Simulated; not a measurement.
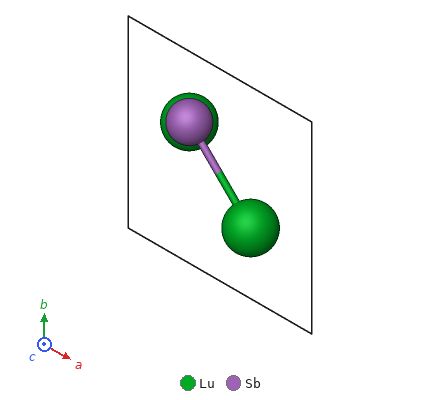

The structure, seen along [001]; the drawing may span several cells.

Given this structure, the end point of a relaxation with the program, DFT PBEsol, scalar-relativistic, plane waves, PAW; the starting structure was generated, so it need not be a known form of this composition, written in its standard cell:

```
CELL_PARAMETERS angstrom
5.10903 0.00000 0.00000
-2.55452 4.42455 0.00000
0.00000 0.00000 5.94008
ATOMIC_POSITIONS crystal
Lu 0.66667 0.33333 0.75000
Lu 0.33333 0.66667 0.25000
Sb 0.66667 0.33333 0.25000
Sb 0.33333 0.66667 0.75000
```

Q: Predict the [001] zone-axis pattern (200 kV, kinematic, B = 0.8 Å²).

A: The spots form a hexagonal net with both shortest vectors at d = 4.42 Å, 60.0° apart. They are 1 -1 0 and 1 0 0. The pattern has symmetry 6mm. No reflection of this zone is absent.

Strongest reflections with d > 1.36 Å, one of each family (|F|² from tabulated Gaussian fits of the electron scattering factors, times a small damping for the curvature of the Ewald sphere):

```
   hkl  d (Å)  I (strongest = 100)
2 -1 0  2.555                  100
 1 0 0  4.425                   52
 3 0 0  1.475                   34
 2 0 0  2.212                   19
3 -1 0  1.672                   11
```

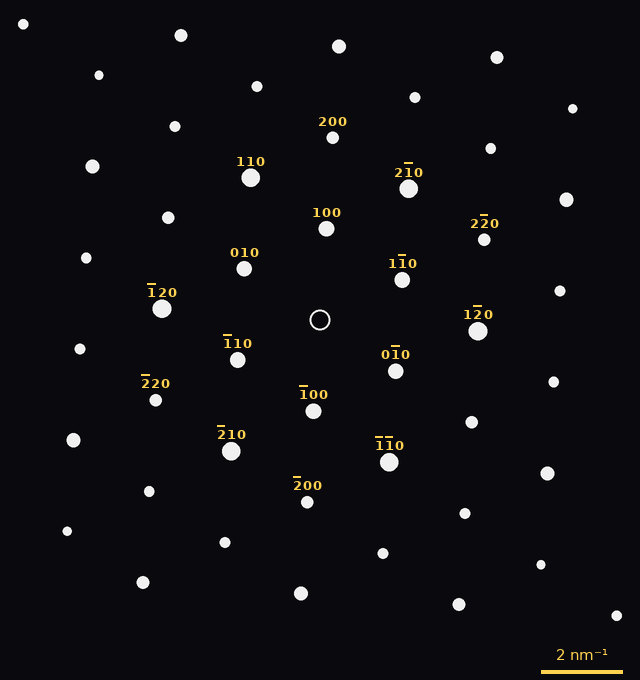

Calculated pattern, seen from the source side with [001] pointing towards the source.

The PBEsol cell relaxation behind this (4 atoms in its input) took 2.7 min (wall time) on 4 threads (processor not recorded). The program was a development build.
